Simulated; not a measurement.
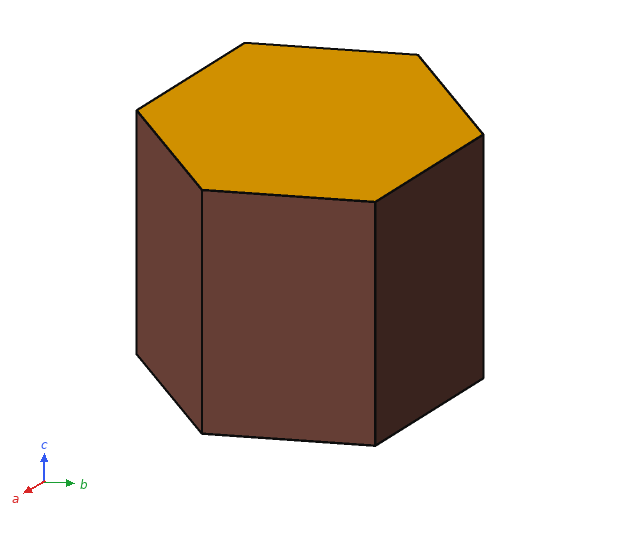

The shape was computed with the Donnay–Harker form of the Bravais–Friedel law: planes with larger spacing d grow more slowly and so show as larger faces; centring, glide planes and screw axes halve or divide d. Faces of one form share a colour. Cell of Si: space group P6/mmm (No. 191), a = 2.648 Å, b = 2.648 Å, c = 2.487 Å, α = 90.00°, β = 90.00°, γ = 120.00°. Origin: coordinates from a relaxation with DFT PBE, scalar-relativistic, plane waves, PAW; the starting structure was generated, so it need not be a known form of this composition. Forms under 0.4 % of the area are left out.

Which form is which colour?

Answer. brown: {100} (d = 2.29 Å, 65 % of the area); yellow: {001} (d = 2.49 Å, 35 % of the area).

Timing: the PBE cell relaxation behind this took 41 s of wall time on one thread of Intel Xeon Platinum 8259CL (Skylake/Cascade Lake), with a peak memory of 0.53 GiB. The host was shared, so the time is rough. The program was a development build.
